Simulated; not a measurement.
Sb2Os: several calculations on one system

**1. Relaxation**

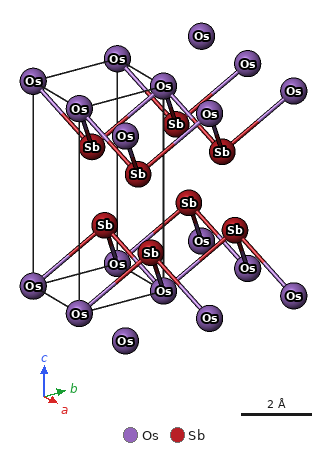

This is the input geometry for a relaxation of a crystal of Sb$_{2}$Os (built on the CdI2 type). The picture is a ball-and-stick view of the cell of the calculation, repeated 2 × 2 × 1 with one cell outlined, seen slightly off an axis.

Case: volume × 1.070.

Computed with DFT PBE, scalar-relativistic, plane waves, PAW.

Input file:
```yaml
crystal:
  lattice:
    - [3.7919655219, 0.0, 0.0]
    - [-1.895982761, 3.2839384723, 0.0]
    - [0.0, 0.0, 6.0286108148]
  atoms:
    - { symbol: Os, position: [0.0, 0.0, 0.0] }
    - { symbol: Sb, position: [0.3333333333, 0.6666666667, 0.2679375854] }
    - { symbol: Sb, position: [0.6666666667, 0.3333333333, 0.7320624146] }
basis:
  ecutwfc: 420
  ecutrho_ratio: 4
kpoints:
  mp_grid: { grid: [10, 10, 6] }
hamiltonian:
  xc: pbe
scf:
  occupations: { method: gaussian, width: 0.05 }
output:
  forces: true
  stress: true
  eigenvalues: true
relax:
  f_tol: 0.01
  max_steps: 40
  cell: { stress_tol: 0.1, fix: [volume] }
```

Launched with:
```bash
dft run input.yaml --threads 2 --pin off --max-ram 2662MiB --backend cpu --events-out ev --progress --plain --runs-dir out
```

### What does the optimiser find from here?

After 2 accepted moves (4 points after the start) the energy has fallen by 11.0 meV per cell of the calculation. Largest force component: 0.31 eV/Å at the start, under 0.0001 eV/Å at the end. Pressure: −4.77 GPa at the start and −3.10 GPa at the end. The line search rejected the trial step at point 1 of the run, counted from 0. The SCF was repeated once at an unchanged geometry on a basis and grid sized afresh for the cell, which shifted the energy by less than 0.05 meV per cell of the calculation at most. The largest moves relative to the cell, 0.035 Å, are those of Sb2 and Sb3. Sb3 goes along +c. Os stays in place. The drawn cell changes at constant volume: a = b 3.792 → 3.785 Å (−0.2 %), c 6.029 → 6.050 Å (+0.4 %). Near-neighbour distances that change, for instance: Os1–Sb2 2.721 → 2.700 Å. The space group stays P-3m1 (No. 164).

History of the run:

| step | E − E(0), meV/atom | largest force component, eV/Å | pressure, GPa | note |
| --- | --- | --- | --- | --- |
| 0 | 0.00 | 0.3118 | -4.77 |  |
| 1 | 11.65 | 0.6517 | 0.64 | rejected |
| 2 | -3.63 | 0.0123 | -3.19 |  |
| 3 | -3.65 | 0.0001 | -3.10 |  |
| 4 | -3.65 | 0.0001 | -3.10 | same geometry, new basis |

Final geometry:

```
Os Sb
1.0
     3.78518    0.00000    0.00000
    -1.89259    3.27806    0.00000
     0.00000    0.00000    6.05024
Os Sb
1 2
Direct
  0.00000 0.00000 0.00000
  0.33333 0.66667 0.26210
  0.66667 0.33333 0.73790
```

**2. Relaxation**

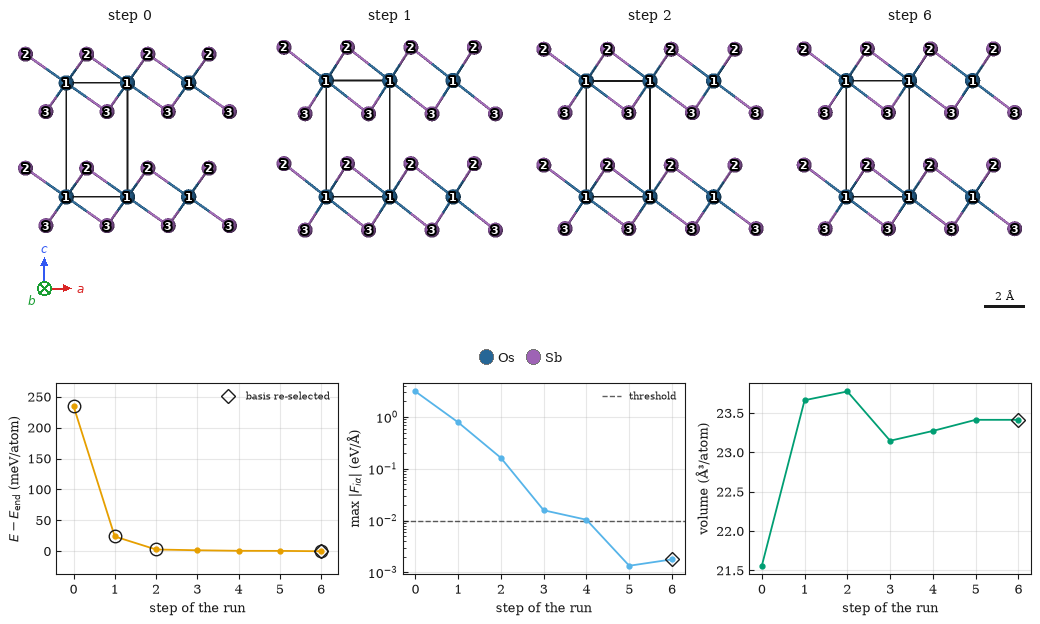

Frames of a relaxation of crystalline Sb2Os (built on the CdI2 type), marked on the history of the run. Style: ball-and-stick. Shown: the cell of the calculation, repeated 2 × 1 × 1 with one cell outlined, along the b axis.

These are results of an electronic-structure code, DFT PBE, scalar-relativistic, plane waves, PAW, not measurements. Set-up: plane-wave cutoff 420 eV; k-point mesh 12 × 12 × 6; occupations gaussian; smearing width 0.05 eV; no spin polarisation; cell and atoms relaxed; force threshold 0.01 eV/Å; at most 60 steps.

Describe the path.

The largest moves relative to the cell, 0.13 Å, are those of Sb2 and Sb3. Sb2 goes along +c. Os stays in place. The volume changes by +8.6 %, with a = b 3.591 → 3.706 Å (+3.2 %), c 5.793 → 5.906 Å (+2.0 %). Some distances before and after: Os1–Sb2 2.535 → 2.682 Å. Among the angles between lasting bonds that change: Os1–Sb2–Os1 90.2° → 87.4°, Sb2–Os1–Sb3 89.8° → 92.6°, Sb2–Os1–Sb2 90.2° → 87.4°. The space group stays P-3m1 (No. 164). After 5 accepted moves (6 points after the start) the energy has fallen by 235 meV per atom. The largest force component goes from 3.1 to 0.0018 eV/Å. The pressure goes from 21.57 to −0.02 GPa. The SCF was repeated once at an unchanged geometry on a basis and grid sized afresh for the cell, which shifted the energy by 0.6 meV per atom at most. The run took 36 s on 2 threads of Arm Neoverse V1 (shared host), peak memory 0.46 GiB. Energy changes below include the shifts from bases selected anew. From step 0 to 1: Sb atoms move most (0.20 Å), volume +9.8 %, energy −211 meV per atom. From step 1 to 2: Sb atoms move most (0.07 Å), volume +0.5 %, energy −21.1 meV per atom. From step 2 to 6: volume −1.5 %, energy −2.8 meV per atom.

| step | E − E(0), meV/atom | largest force component, eV/Å | pressure, GPa | volume, Å³/atom | note |
| --- | --- | --- | --- | --- | --- |
| 0 | 0.00 | 3.1213 | 21.57 | 21.560 |  |
| 1 | -211.27 | 0.7894 | -4.07 | 23.664 |  |
| 2 | -232.33 | 0.1624 | -1.59 | 23.775 |  |
| 3 | -233.59 | 0.0158 | 0.85 | 23.149 |  |
| 4 | -234.47 | 0.0104 | 0.44 | 23.274 |  |
| 5 | -234.59 | 0.0013 | 0.01 | 23.415 |  |
| 6 | -235.16 | 0.0018 | -0.02 | 23.415 | same geometry, new basis |

**3. Distortion**

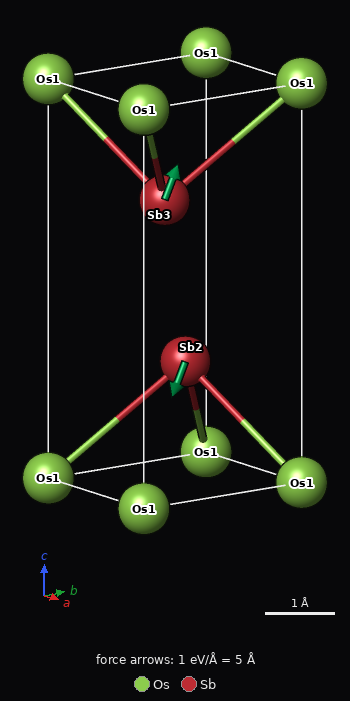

A changed version of a crystal of Sb$_{2}$Os (built on the CdI2 type), with the computed forces as green arrows. Besides, the cell is strained by +1.0 % along [1 2 0] and none across it (volume +1.0 %). The picture is a ball-and-stick view of the cell of the calculation, seen slightly off an axis.

Method: DFT PBE, scalar-relativistic, plane waves, PAW. Set-up: plane-wave cutoff 420 eV; k-point mesh 10 × 10 × 6; occupations gaussian; smearing width 0.05 eV; no spin polarisation.

### How do the forces relate to the distortion?

The atoms keep their fractional coordinates. No relaxation follows. It costs 1.1 meV per atom. Pressure: 0.0 GPa before, −1.1 GPa after. The principal stresses (compression positive) are −0.7 GPa along [1 2 −2], −0.9 GPa along a, −1.7 GPa roughly along [1 3 1]. The largest forces, 0.12 eV/Å, act on Sb2 and Sb3; on Sb2 it points along [−1 −2 −3]. Some distances before and after: Os–Sb 2.683 → 2.687 to 2.700 Å. The space group (tolerance 0.01 Å) goes from P-3m1 (No. 164) to C2/m (No. 12).
